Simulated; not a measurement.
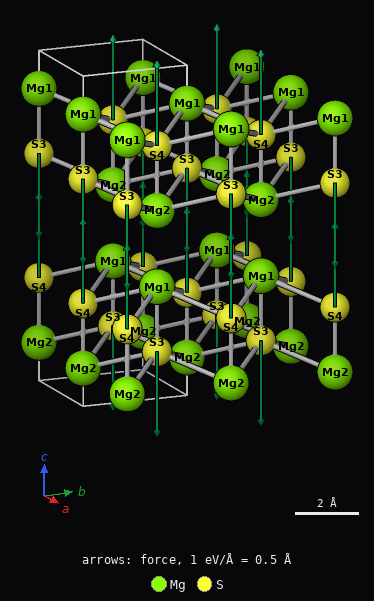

Starting geometry of a crystal of MgS (built on the HgF-139 type type) with the computed forces as green arrows. The picture is a ball-and-stick view of the conventional cell (2 times the calculation's cell), repeated 2 × 2 × 1 with one cell outlined, seen slightly off an axis. Lengths and directions refer to the drawn axes.

All numbers below come from DFT, PBEsol, plane waves, PAW. (plane-wave cutoff 420 eV; k-point mesh 8 × 8 × 8; occupations fermi dirac; smearing width 0.03 eV; no spin polarisation; cell and atoms relaxed; force threshold 0.01 eV/Å; at most 120 steps)

**Is this structure relaxed? If not, where do the atoms go?**

It isn't relaxed: the largest force vector, on S atoms, is 5.73 eV/Å. The final displacements follow the starting forces only in part (cosine between the two patterns 0.44). After 13 accepted moves (15 points after the start) the energy has fallen by 1156 meV per atom. Largest force component: 5.7 eV/Å at the start, 0.0061 eV/Å at the end. The pressure goes from 15.55 to −0.01 GPa. At 2 points the geometry stayed and the basis and grid were re-selected for the new cell (energy shift of 5.6 meV per atom at most each time). The largest moves relative to the cell, 0.92 Å, are those of Mg1 and Mg2. Mg2 goes along +c. By element the largest moves are Mg 0.92 Å, S 0.50 Å. The drawn cell changes as follows: a = b 3.604 → 3.560 Å (−1.2 %), c 10.880 → 15.120 Å (+39.0 %); the volume changes by +35.6 %. Near-neighbour distances that change, for instance: Mg1–Mg2 2.513 → 5.330 Å, S3–S4 2.882 → 3.815 Å, Mg1–S3 2.136 → 2.548 Å, Mg1–S4 2.668 → 2.538 Å. Among the angles between lasting bonds that change: S3–Mg2–S4 72.8° → 97.2°, Mg1–S3–Mg2 107.2° → 82.8°, S3–Mg2–S3 145.5° → 165.6°. The space group stays I4/mmm (No. 139).

Time and hardware: the PBEsol relaxation behind this (4 atoms in its input) needed 20 s (wall time) on 2 threads of AMD EPYC 7R13 (Zen 3), with a peak memory of 0.62 GiB. Command: `dft run input.yaml --threads 2 --pin off --max-ram 20275MiB --backend cpu --events-out ev --progress --plain --runs-dir out`. The host was shared, and the program was a development build.
